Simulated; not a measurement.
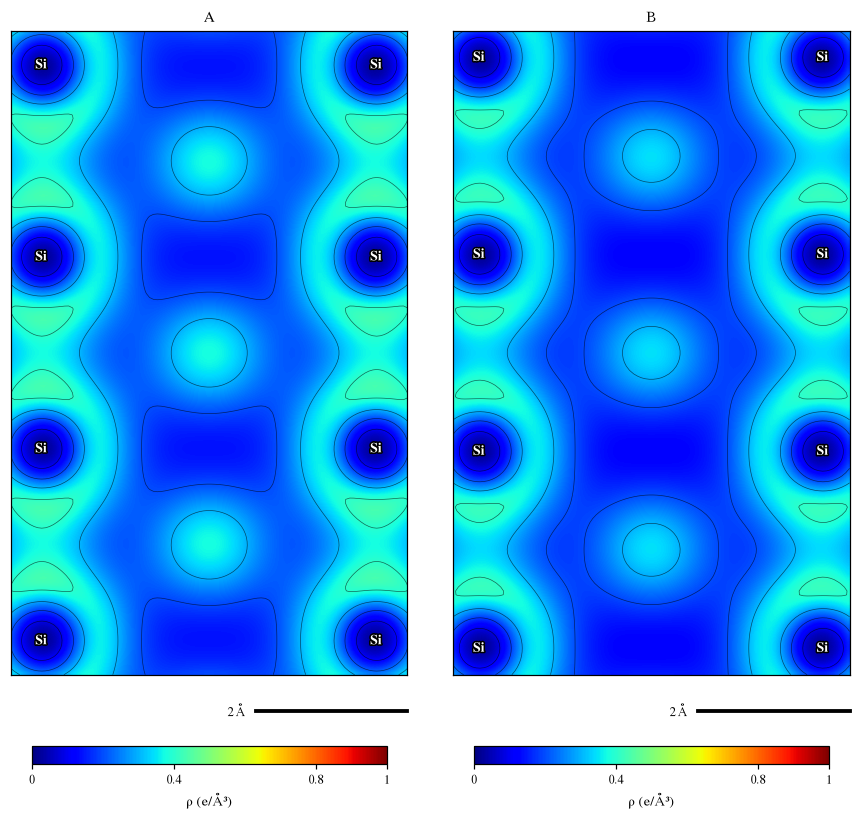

Si. The valence charge density (pseudo) of two cells that differ in size, on the (010) plane of each (indices in the axes of the calculation cell), at one length scale and on one colour scale: B has 15.6 Å³ an atom and A 14.4.

The calculation used DFT, r2SCAN, plane waves (500 eV) with PAW, scalar-relativistic.

In a PAW calculation such maps are meaningful between the atoms, not at the nuclei.

The larger cell:

```
Si
1.0
     4.54628    0.00000    0.00000
    -2.27314    3.93719    0.00000
     0.00000    0.00000    2.60626
Si
3
Direct
  0.00000 0.00000 0.00000
  0.33333 0.66667 0.50000
  0.66667 0.33333 0.50000
```

The smaller cell: a = 4.431 Å, b = 4.431 Å, c = 2.540 Å, α = 90.00°, β = 90.00°, γ = 120.00°.

> What changes from the larger cell to the smaller?

From the larger cell to the smaller, the shortest Si–Si contact goes from 2.61 to 2.54 Å, and the density at its midpoint from 0.34 to 0.38 e/Å³; the pressure goes from −6 to −0.1 GPa.

Run times: of two timed runs behind this (r2SCAN equation of state; inputs of 3 atoms), the shorter took 11 s of wall time and the longer 12 s, on one thread of Intel Xeon Platinum 8259CL (Skylake/Cascade Lake). The hosts were shared, so the times are rough. The program was a development build.
